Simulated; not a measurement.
## Geometry relaxation of TiSi

System: TiSi (F-43m, 2 atoms in the cell).
Method: DFT PBE, scalar-relativistic, plane waves, PAW, no spin polarisation.

The structure was built on a prototype by a generator; it need not be a known phase.

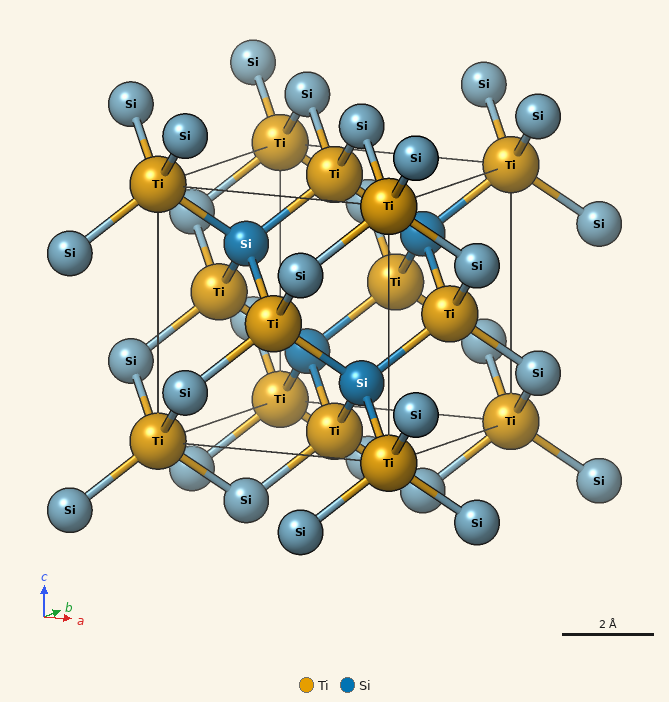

Fig. 1: The input geometry (ball-and-stick view of the cell 4 times as large as that of the calculation, set on its symmetry axes, seen at an oblique angle; neighbours outside the cell are drawn fainter).

## Summary

| quantity | value |
| --- | --- |
| outcome | converged |
| space group (tolerance 0.01 Å) | F-43m (216) |
| electrons treated | 16 |
| free energy | −3134.2761 eV |
| Fermi energy | 5.945 eV |
| gap on the k-point mesh | 0.16 eV |
| pressure | 0.04 GPa |
| final volume | 48.56 Å³ |
| largest force (length of the vector) at the end | under 0.001 eV/Å |
| final cell | a = 4.095 Å, b = 4.095 Å, c = 4.095 Å, α = 60.00°, β = 60.00°, γ = 60.00° |
| hardware | 1 thread of Intel Xeon (Granite Rapids), 32 GiB of memory available, shared host |
| wall time | 8.1 s |
| peak memory | 0.41 GiB |

## The input
```yaml
crystal:
  lattice:
    - [0.0, 2.8898670036, 2.8898670036]
    - [2.8898670036, 0.0, 2.8898670036]
    - [2.8898670036, 2.8898670036, 0.0]
  atoms:
    - { symbol: Ti, position: [0.0, 0.0, 0.0] }
    - { symbol: Si, position: [0.25, 0.25, 0.25] }
basis:
  ecutwfc: 420
kpoints:
  mp_grid: { grid: [10, 10, 10] }
hamiltonian:
  xc: pbe
scf:
  occupations: { method: gaussian, width: 0.01 }
output:
  forces: true
  stress: true
  eigenvalues: true
  write_density: true
  write_potential: true
  elf: true
  volumetric_format: npy
relax:
  adjacent_minimum: "off"
  f_tol: 0.01
  max_steps: 80
  cell: { stress_tol: 0.05 }
```

Launch command:
```bash
dft run input.yaml --threads 1 --pin off --max-ram 2560MiB --backend cpu --events-out ev --progress --plain --runs-dir out
```

## Output
```
Engine: dft, x86_64-unknown-linux-gnu
Pseudopotentials: kind: paw
Pseudopotential: Ti, paw, valence charge 12, recommended cutoff 420 eV (normal), Ti.paw
Pseudopotential: Si, paw, valence charge 4, recommended cutoff 420 eV (normal), Si.paw
Functional definition: PBE
  parameter kappa = 0.804
  parameter beta = 0.06672455060314922
  exchange = pbe_x(kappa = kappa, mu = beta*pi^2/3)
  correlation = pbe_c(beta = beta)
Crystal: 2 atoms, lattice volume = 48.268 Å³
Basis set: ecut = 420 eV, 941 PW (Γ), exchange–correlation on 60×60×60 points (8 copies of the dense FFT grid, shifted against one another)
Bands: 12, of which v1, the nominal top of the filled ones, is band 8 counted from 1 (7 counted from 0)
Symmetry: 24 space group operations
Space group: F-43m (ITA 216), of the structure as read, at distance tolerance 3.6e-5 Å
k-points: 47 of 1000 (time reversal used)
Non-local potential: Ti, projectors of the file, l = 0: 3, l = 1: 2, l = 2: 3, l = 3: 1
Non-local potential: Si, projectors of the file, l = 0: 2, l = 1: 2, l = 2: 2
PAW form: soft (Blöchl's): semilocal exchange-correlation on the pseudo side does not see the compensation charge
PAW one-centre angular grid: Ti, 590 points (default); XC on 64 Gauss nodes
PAW one-centre angular grid: Si, 110 points (default); XC on 64 Gauss nodes
Initial density: superposition of atomic densities (neutral atoms: chi_scale 0, normalization atom), corrected by the library's trained network
Initial wavefunctions: pseudopotential atomic-orbital guess
Functional: x = pbe(κ = 0.804, μ = 0.2195149727645171), c = pbe(β = 0.06672455060314922)
SCF iter   1: F=—  HF=-3134.279650 eV  |F-HF|=—  |Δ(HF+E_count)|=         —  Δρ=6.22e-3  dr2=3.15e-2  ethr=1.77e-3  ⟨swp⟩=6.2  Hψ=3327  notcnv=0
preconditioner: auto → none  [insulator: Δε(μ)=0.195 eV  Ē_g=4.349 eV  σ=0.010 eV  W_gap=1.00  n_scr=14 (ndim 8)  ℏωp=15.1 eV  f_vac=0.000  D(μ)=0.00/eV (n_scr^D=0)  ε∞_Penn≈13.1]
SCF iter   2: F=—  HF=-3134.275578 eV  |F-HF|=—  |Δ(HF+E_count)|=   4.07e-3  Δρ=1.99e-3  dr2=2.50e-3  ethr=1.97e-4  ⟨swp⟩=2.0  Hψ=1057  notcnv=0
SCF iter   3: F=—  HF=-3134.275637 eV  |F-HF|=—  |Δ(HF+E_count)|=   5.83e-5  Δρ=3.56e-4  dr2=2.88e-5  ethr=1.56e-5  ⟨swp⟩=2.1  Hψ=891  notcnv=0
SCF iter   4: F=—  HF=-3134.275669 eV  |F-HF|=—  |Δ(HF+E_count)|=   3.22e-5  Δρ=1.72e-5  dr2=1.56e-7  ethr=1.80e-7  ⟨swp⟩=2.0  Hψ=752  notcnv=0
iter 5 did not close the SCF: its close was put off for the readings that it lacked (scf_convergence_deferred on its scf_iter line)
SCF iter   5: F=-3134.275669 eV  HF=-3134.275669 eV  |F-HF|=3.68e-9  |Δ(HF+E_count)|=   2.84e-8  Δρ=3.38e-6  dr2=3.64e-9  ethr=9.75e-10  ⟨swp⟩=2.1  Hψ=763  notcnv=0
SCF iter   6: F=-3134.275669 eV  HF=-3134.275669 eV  |F-HF|=7.55e-11  |Δ(HF+E_count)|=   5.21e-9  Δρ=6.50e-7  dr2=1.46e-10  ethr=2.28e-11  ⟨swp⟩=4.2  Hψ=2643  notcnv=0
SCF 1 converged in 6 iterations: F = -3134.275669 eV  dr2 = 1.46e-10
  greatest PAW one-centre occupation: 0.999 electrons in one spin orbital (limit 2), on the Ti atom at site 0 (counted from 0), in its partial waves of l = 0
relax step   1: F+E_penalty+E_count = -3134.27566904 eV  Δ(F+E_penalty+E_count) = +0.000e0 eV  max|allowed force component| = 1.018e-16 eV/Å  Δτ_max = 0.0000 Å  P = +0.414 GPa  Ω = 48.268 Å³  (6 SCF iters, dr2 threshold 1.00e-7 eV, accepted)
Crystal: 2 atoms, lattice volume = 48.561 Å³
Initial density: handed on by an earlier stage of this run
Initial wavefunctions: those handed on with the density
iter 1 solved again at ethr=1.17e-7 eV; its pass at ethr=3.10e-3 eV (dr2=1.87e-5 eV) is discarded
SCF iter   1: F=—  HF=-3134.276061 eV  |F-HF|=—  |Δ(HF+E_count)|=         —  Δρ=1.84e-4  dr2=2.14e-5  ethr=1.17e-7  ⟨swp⟩=2.0  Hψ=3995  notcnv=0
preconditioner: auto → none  [insulator: Δε(μ)=0.158 eV  Ē_g=4.277 eV  σ=0.010 eV  W_gap=1.00  n_scr=14 (ndim 8)  ℏωp=15.1 eV  f_vac=0.000  D(μ)=0.00/eV (n_scr^D=0)  ε∞_Penn≈13.4]
SCF iter   2: F=—  HF=-3134.276057 eV  |F-HF|=—  |Δ(HF+E_count)|=   4.09e-6  Δρ=7.18e-5  dr2=2.12e-6  ethr=1.17e-7  ⟨swp⟩=2.0  Hψ=738  notcnv=0
iter 3 did not close the SCF: its close was put off for the readings that it lacked (scf_convergence_deferred on its scf_iter line)
SCF iter   3: F=-3134.276057 eV  HF=-3134.276057 eV  |F-HF|=3.87e-8  |Δ(HF+E_count)|=   2.10e-7  Δρ=1.46e-5  dr2=5.74e-8  ethr=1.33e-8  ⟨swp⟩=2.0  Hψ=740  notcnv=0
iter 4 did not close the SCF: its close was put off for the readings that it lacked (scf_convergence_deferred on its scf_iter line)
SCF iter   4: F=-3134.276057 eV  HF=-3134.276057 eV  |F-HF|=9.55e-11  |Δ(HF+E_count)|=   4.44e-8  Δρ=1.01e-6  dr2=2.47e-10  ethr=3.59e-10  ⟨swp⟩=2.2  Hψ=744  notcnv=0
iter 5 did not close the SCF: its close was put off for the readings that it lacked (scf_convergence_deferred on its scf_iter line)
SCF iter   5: F=-3134.276057 eV  HF=-3134.276057 eV  |F-HF|=2.82e-11  |Δ(HF+E_count)|=  2.31e-10  Δρ=2.57e-7  dr2=3.02e-11  ethr=1.54e-12  ⟨swp⟩=2.2  Hψ=904  notcnv=0
SCF iter   6: F=-3134.276057 eV  HF=-3134.276057 eV  |F-HF|=9.09e-13  |Δ(HF+E_count)|=  7.73e-12  Δρ=2.81e-8  dr2=1.32e-13  ethr=1.00e-12  ⟨swp⟩=4.0  Hψ=2248  notcnv=0
SCF 2 converged in 6 iterations: F = -3134.276057 eV  dr2 = 1.32e-13
relax step   2: F+E_penalty+E_count = -3134.27605725 eV  Δ(F+E_penalty+E_count) = -3.882e-4 eV  max|allowed force component| = 8.789e-17 eV/Å  Δτ_max = 0.0000 Å  P = +0.037 GPa  Ω = 48.561 Å³  energy of the carried Pulay correction = -2.241e-5 eV  (6 SCF iters, dr2 threshold 2.00e-7 eV, accepted)
Initial wavefunctions: pseudopotential atomic-orbital guess (no wavefunctions were taken with the density)
iter 1 solved again at ethr=7.65e-8 eV; its pass at ethr=3.10e-3 eV (dr2=1.22e-5 eV) is discarded
SCF iter   1: F=—  HF=-3134.276079 eV  |F-HF|=—  |Δ(HF+E_count)|=         —  Δρ=3.67e-6  dr2=8.68e-10  ethr=7.65e-8  ⟨swp⟩=3.0  Hψ=4895  notcnv=0
eigensolver tolerance schedule: the retry pair's looser diagonalisation over-reported the residual by 14100.97 of it (diagonalisation noise at 0.53 of the residual, at the tolerance the schedule requests for it); recorded, not acted on — ethr = c·dr2/N_el stays at c = 1.0e-1
preconditioner: auto → none  [insulator: Δε(μ)=0.159 eV  Ē_g=4.278 eV  σ=0.010 eV  W_gap=1.00  n_scr=14 (ndim 8)  ℏωp=15.1 eV  f_vac=0.000  D(μ)=0.00/eV (n_scr^D=0)  ε∞_Penn≈13.4]
SCF iter   2: F=—  HF=-3134.276077 eV  |F-HF|=—  |Δ(HF+E_count)|=   2.58e-6  Δρ=1.75e-6  dr2=1.89e-10  ethr=5.42e-12  ⟨swp⟩=3.3  Hψ=1126  notcnv=0
iter 3 did not close the SCF: its close was put off for the readings that it lacked (scf_convergence_deferred on its scf_iter line)
SCF iter   3: F=-3134.276077 eV  HF=-3134.276077 eV  |F-HF|=5.82e-11  |Δ(HF+E_count)|=   1.18e-9  Δρ=3.77e-7  dr2=1.31e-11  ethr=1.18e-12  ⟨swp⟩=2.6  Hψ=840  notcnv=0
iter 4 did not close the SCF: its close was put off for the readings that it lacked (scf_convergence_deferred on its scf_iter line)
SCF iter   4: F=-3134.276077 eV  HF=-3134.276077 eV  |F-HF|=9.09e-13  |Δ(HF+E_count)|=  6.18e-11  Δρ=7.39e-8  dr2=1.24e-12  ethr=1.00e-12  ⟨swp⟩=1.0  Hψ=564  notcnv=0
iter 5 did not close the SCF: its close was put off for the readings that it lacked (scf_convergence_deferred on its scf_iter line)
SCF iter   5: F=-3134.276077 eV  HF=-3134.276077 eV  |F-HF|=0.00e0  |Δ(HF+E_count)|=  9.09e-13  Δρ=7.19e-9  dr2=1.06e-14  ethr=1.00e-12  ⟨swp⟩=1.0  Hψ=564  notcnv=0
iter 6 did not close the SCF: its close was put off for the readings that it lacked (scf_convergence_deferred on its scf_iter line)
SCF iter   6: F=-3134.276077 eV  HF=-3134.276077 eV  |F-HF|=1.36e-12  |Δ(HF+E_count)|=  1.82e-12  Δρ=1.31e-9  dr2=3.53e-16  ethr=1.00e-12  ⟨swp⟩=1.0  Hψ=564  notcnv=0
SCF iter   7: F=-3134.276077 eV  HF=-3134.276077 eV  |F-HF|=9.09e-13  |Δ(HF+E_count)|=  1.82e-12  Δρ=7.15e-11  dr2=3.60e-18  ethr=1.00e-12  ⟨swp⟩=2.0  Hψ=1526  notcnv=0
SCF 3 converged in 7 iterations: F = -3134.276077 eV  dr2 = 3.60e-18
relax step   3: F+E_penalty+E_count = -3134.27607662 eV  Δ(F+E_penalty+E_count) = -1.937e-5 eV  max|allowed force component| = 8.327e-17 eV/Å  Δτ_max = 0.0000 Å  P = +0.037 GPa  Ω = 48.561 Å³  stress off target by 3.74e-2 GPa  SCF on the basis re-selected at this cell (its energy is not comparable with the rows above)  (7 SCF iters)
```

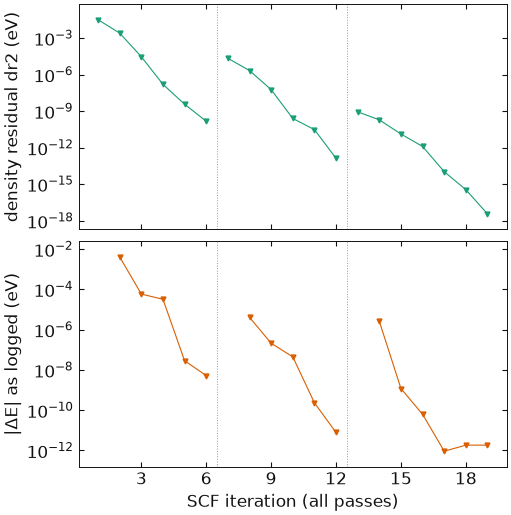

Fig. 2: Convergence of the self-consistent field: density residual dr2 and size of the energy change against the SCF iteration. The dotted lines part the SCF passes of the relaxation: geometry steps, rejected trials and re-solves on a re-selected basis. The passes take 6, 6 and 7 iterations.

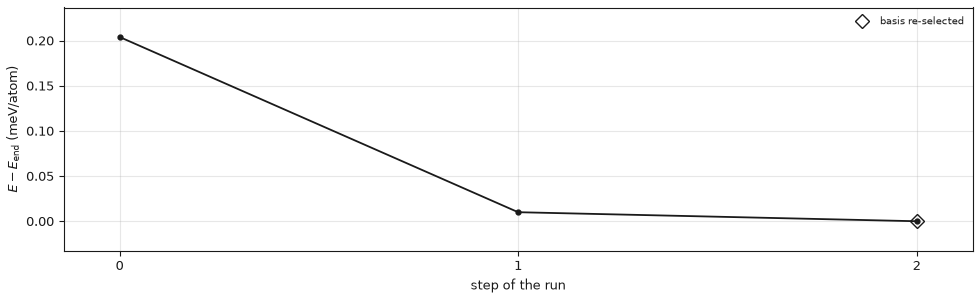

Fig. 3: Progress of the relaxation, step by step (the first geometry is step 0 here and step 1 in the log). Over 1 geometry step the energy falls by 0.2 meV per atom. All forces vanish by symmetry, so only the cell relaxes. Pressure: 0.41 GPa at the start and 0.04 GPa at the end. No atom moves by more than 0.005 Å relative to the cell. Cell: a = b = c 5.780 → 5.791 Å (+0.2 %). Volume +0.6 %. Among the contacts that change: Ti1–Si2 2.503 → 2.508 Å. The space group stays F-43m (No. 216). A last SCF at the same geometry on a re-selected plane-wave basis shifts the energy by next to nothing (0.0 meV per atom). (Atoms are counted from 1 in the order of the input.)

```
basis re-selected at this cell: Δ(F+E_penalty+E_count) = -1.937e-5 eV, ΔP = +0.000 GPa vs the last step (what re-selecting the basis moved, of the pressure what is left beyond the Pulay correction that the steps carried, after the strain that the cell walked since its last selection, with what the two solves' SCF thresholds leave and, on support functions, any second-order correction that the steps lacked; it is no measure of the basis error at this ecutwfc). This SCF's stress stands 3.74e-2 GPa from its target on what of the cell is left free (relax.cell.stress_tol is 5.00e-2 GPa) and its largest allowed force component is 8.33e-17 eV/Å (relax.f_tol is 1.00e-2 eV/Å): within both
SCF converged after 7 iterations
Free energy (F): -3134.276077 eV
Harris-Foulkes:  -3134.276077 eV  (|F-HF|=9.09e-13)
Internal energy: -3134.276077 eV  (E = F + TS)
E sigma→0 (E₀):  -3134.276077 eV
Fermi energy:    5.944609 eV
--- Per-component energies (eV) ---
  E_band       = -238.315872
  E_kinetic    = 309.136858
  E_local      = -1277.059238  (includes V_loc(G=0)·N_el)
  E_nonlocal   = 36.073669
  E_hartree    = 516.353295
  E_xc         = -150.714926
  E_vxc        = -165.941204  (∫ρ·V_xc dr)
  E_paw        = -1560.376885  (= ΣΔE_a)
  E_vpaw       = -173.232654  (= ΣTr[D̂ρ^β])
  E_aug_tail   = 0.000107  (compensation charges beyond the density's cutoff)
  E_ewald      = -1007.688957
  E_smearing   = -0.000000  (= −TS)
  E_closure    = 0.000000  (closes the sum)
  Σ components = -3134.276077   (vs F -3134.276077, Δ=0.00e0)
--- Forces (eV/Å), atoms counted from 1 ---
  atom   1  Ti    -0.00000000    -0.00000000    -0.00000000
  atom   2  Si    -0.00000000    -0.00000000    -0.00000000
  max |Σ_I F_I| component: 4.07e-16 eV/Å
--- Stress (GPa, compression-positive) ---
        0.037443      -0.000000      -0.000000
       -0.000000       0.037443      -0.000000
       -0.000000      -0.000000       0.037443
  P = ⅓ Tr σ = 0.0374 GPa (0.374 kbar)
--- Band table (eV; the first three rows and the last of 47) ---
  k-point 0: bands = ["-51.0125", "-27.2656", "-27.2656", "-27.2656", "-1.9913", "4.9317", "4.9317", "4.9317", "6.9552", "6.9552", "11.5240", "12.0089"]
  k-point 1: bands = ["-51.0124", "-27.2676", "-27.2659", "-27.2659", "-1.8850", "4.7918", "4.9697", "4.9697", "6.9320", "6.9320", "10.8995", "11.7688"]
  k-point 2: bands = ["-51.0121", "-27.2727", "-27.2667", "-27.2667", "-1.5838", "4.4328", "5.0602", "5.0602", "6.9048", "6.9048", "9.6211", "11.2722"]
  k-point 46: bands = ["-51.0109", "-27.2820", "-27.2769", "-27.2733", "0.0024", "3.9025", "4.8021", "5.7093", "6.0612", "6.9387", "7.5034", "8.0538"]
--- Relaxed structure (2 steps of the walk, 2 accepted, 1 SCFs on fresh bases) ---
  F+E_penalty+E_count = -3134.27607662 eV   max|allowed force component| = 8.327e-17 eV/Å   (the final SCF, on the basis selected at the relaxed cell)
  cell:  # Å, volume = 48.5610 Å³
    - [9.171669659212062e-34, 2.8956929281866315, 2.8956929281866315]
    - [2.8956929281866315, 2.2419636944740597e-33, 2.8956929281866315]
    - [2.8956929281866315, 2.8956929281866315, 2.445778575789883e-33]
  atoms:
    - { symbol: Ti, position: [-4.026422922869608e-34, 2.3047800179184654e-34, 4.803939073492706e-34] }
    - { symbol: Si, position: [0.25, 0.25, 0.25] }
```

## Trajectory as extended XYZ (Å, eV, eV/Å), 3 frames, from step=1 to step=3
```
2
Lattice="0.0000 2.8899 2.8899 2.8899 0.0000 2.8899 2.8899 2.8899 0.0000" Properties=species:S:1:pos:R:3:forces:R:3 step=1 energy=-3134.27567 pressure_GPa=0.41
Ti    0.0000    0.0000    0.0000    0.0000   0.0000   0.0000
Si    1.4449    1.4449    1.4449    0.0000   0.0000   0.0000
2
Lattice="0.0000 2.8957 2.8957 2.8957 0.0000 2.8957 2.8957 2.8957 0.0000" Properties=species:S:1:pos:R:3:forces:R:3 step=2 energy=-3134.27606 pressure_GPa=0.04
Ti    0.0000    0.0000    0.0000    0.0000   0.0000   0.0000
Si    1.4478    1.4478    1.4478    0.0000   0.0000   0.0000
2
Lattice="0.0000 2.8957 2.8957 2.8957 0.0000 2.8957 2.8957 2.8957 0.0000" Properties=species:S:1:pos:R:3:forces:R:3 step=3 energy=-3134.27608 pressure_GPa=0.04
Ti    0.0000    0.0000    0.0000    0.0000   0.0000   0.0000
Si    1.4478    1.4478    1.4478    0.0000   0.0000   0.0000
```

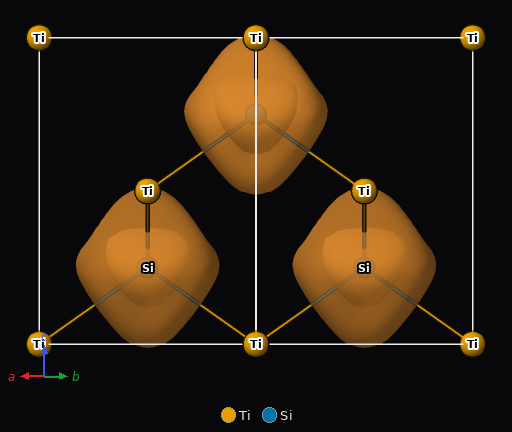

Fig. 4: Isosurface of the ELF at 0.7 (orange), seen along [110]. Core shells and regions of very low density are left out. Sticks mark near contacts. The outline is the cell set on symmetry axes. Values along some short contacts: Ti–Si (2.51 Å): the ELF is about 0.65 at the midpoint. The plotted fields are those of the smooth pseudo-waves, so they aren't physical inside the PAW spheres.

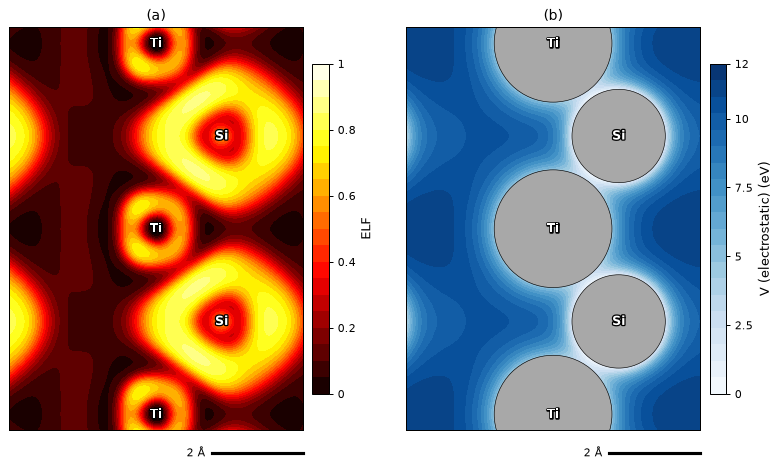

Fig. 5: (a) ELF; (b) electrostatic potential energy of an electron on the (101) plane of the conventional cell. Grey discs, where drawn, cover atomic cores. Atoms in the plane: Ti and Si. Ti–Si (2.51 Å): the ELF is about 0.65 at the midpoint. The strong features right at Ti lie inside the PAW spheres (semicore, d or f shells) and say nothing about bonding. Outside the cores the potential energy rises away from the atoms and is highest about 2.5 Å from the nearest atoms; outside the discs it spans about 11 eV, and its zero is arbitrary.
